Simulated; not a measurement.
# MoSe: what the fields show

```
Mo Se
1.0
     3.04963    0.00000    0.00000
    -1.52482    2.64106    0.00000
     0.00000    0.00000    4.75818
Mo Se
1 1
Direct
  0.00000 0.00000 0.00000
  0.00000 0.00000 0.50000
```

Space group P6/mmm; a structure generated by program, which may or may not match a known phase; computed without spin polarisation.

All numbers below come from DFT PBE, scalar-relativistic, plane waves, PAW.

In a PAW calculation such maps are meaningful between the atoms, not at the nuclei.

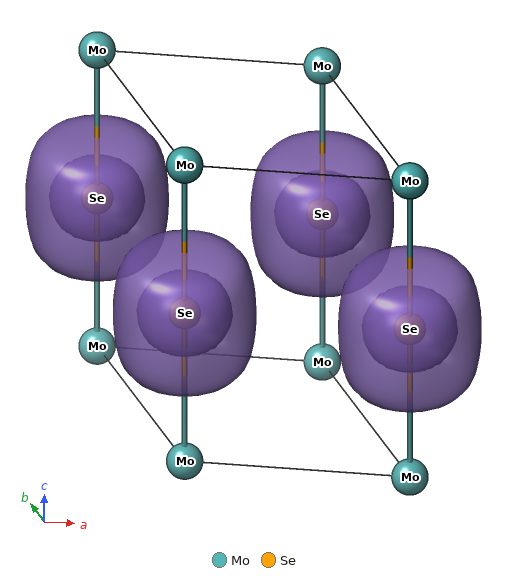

Figure 1. Isosurface of the electron localisation function at 0.7 (purple), seen at an oblique angle. Only the valence region is drawn (cores and ρ < 0.01 e/Å³ removed). Sticks mark near contacts.

Question: What do the ELF domains correspond to?

Answer: The surface consists of one region wrapped around Se (its valence shell), counted in one cell of 2 atoms. Any copies at cell faces, edges or corners count once. Profiles from the grid: Mo–Se (2.38 Å): the ELF is about 0.35 at the midpoint.

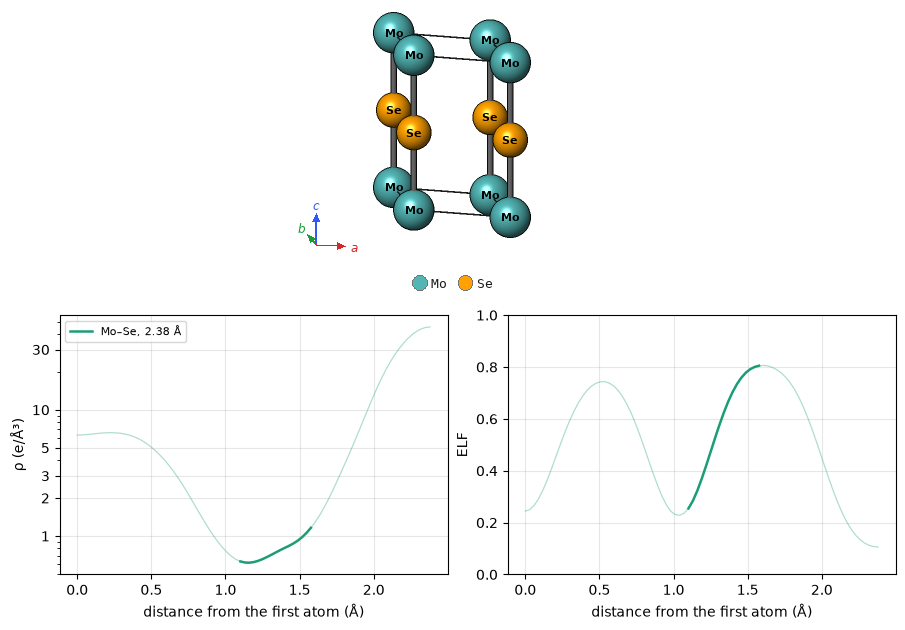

Figure 2. Valence electron density and electron localisation function along straight lines between neighbouring atoms. Thin, pale parts lie inside the atomic spheres. The structure is drawn too.

Question: What can be read from the curves?

Answer: Mo–Se (2.38 Å): ρ at the midpoint is about 0.62 e/Å³; the ELF is about 0.35 at the midpoint.

Question: Does the calculation give a band gap?

Answer: It has no gap at the Fermi level in this calculation; for some compounds with open d or f shells that is a failure of the functional, or of the magnetic order tried, and not a property.

The PBE cell relaxation behind this (2 atoms in its input) took 77 s (wall time) on one thread of Intel Xeon at 2.6 GHz (Ice Lake), with a peak memory of 0.59 GiB. The command was `dft run input.yaml --threads 1 --pin off --max-ram 2560MiB --backend cpu --events-out ev --progress --plain --runs-dir out`. The host was shared, so the time is rough. The program was a development build.
